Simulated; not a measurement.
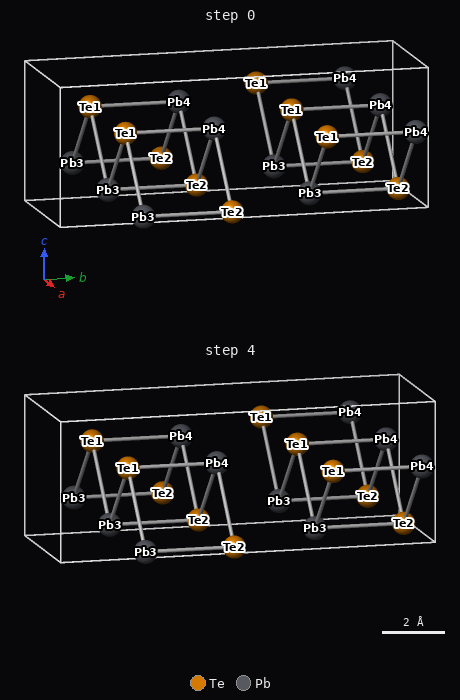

The structure of solid TePb (built on the TlCl-63 type type) before (top) and after (bottom) a relaxation, at one scale.

The picture is a ball-and-stick view of the conventional cell (2 times the calculation's cell), repeated 2 × 1 × 1 with one cell outlined, seen slightly off an axis. Lengths and directions refer to the drawn axes.

These are results of DFT, r2SCAN+rVV10, plane waves, PAW, not measurements.

Input
```yaml
crystal:
  lattice:
    - [2.2406322603, -6.2309106428, 0.0]
    - [2.2406322603, 6.2309106428, 0.0]
    - [0.0, 0.0, 4.6729384868]
  atoms:
    - { symbol: Te, position: [0.3707273771, 0.6292726229, 0.75] }
    - { symbol: Te, position: [0.6292726229, 0.3707273771, 0.25] }
    - { symbol: Pb, position: [0.8705635265, 0.1294364735, 0.25] }
    - { symbol: Pb, position: [0.1294364735, 0.8705635265, 0.75] }
kpoints:
  mp_grid: { grid: [6, 6, 6] }
hamiltonian:
  xc: r2scan
  dispersion: rvv10
scf:
  occupations: { method: fermi_dirac, width: 0.03 }
relax:
  f_tol: 0.01
  cell: {}
  max_steps: 120
output:
  write_density: true
  write_potential: true
  elf: true
  volumetric_format: npy
```

Run as
```bash
dft run input.yaml --threads 2 --pin off --max-ram 20275MiB --backend cpu --events-out ev --progress --plain --runs-dir out
```

> Describe what moved and what it gained.

The largest moves relative to the cell, 0.034 Å, are those of Te1 and Te2. Te1 goes along +b. Largest moves by element: Te 0.034 Å, Pb 0.017 Å. The volume changes by +3.5 %, with a 4.481 → 4.526 Å (+1.0 %), b 12.462 → 12.689 Å (+1.8 %), c 4.673 → 4.705 Å (+0.7 %). Near-neighbour distances that change, for instance: Te1–Pb3 3.237 → 3.264 Å, Te1–Pb4 3.007 → 3.011 Å. The space group stays Cmcm (No. 63). Over 2 accepted moves (4 points after the start) the energy falls by 4.5 meV per atom. Largest force component: 0.06 eV/Å at the start, 0.0069 eV/Å at the end. The pressure goes from 1.19 to −0.01 GPa. The line search rejected the trial step at point 1 of the run, counted from 0. At 1 point the geometry stayed and the basis and grid were re-selected for the new cell (energy shift of 0.1 meV per atom at most each time).

The r2SCAN+rVV10 relaxation behind this (4 atoms in its input) took 76 s on 2 threads of AMD EPYC 7R13 (Zen 3), with a peak memory of 1.5 GiB. The host was shared, so the time is rough. The program was a development build.
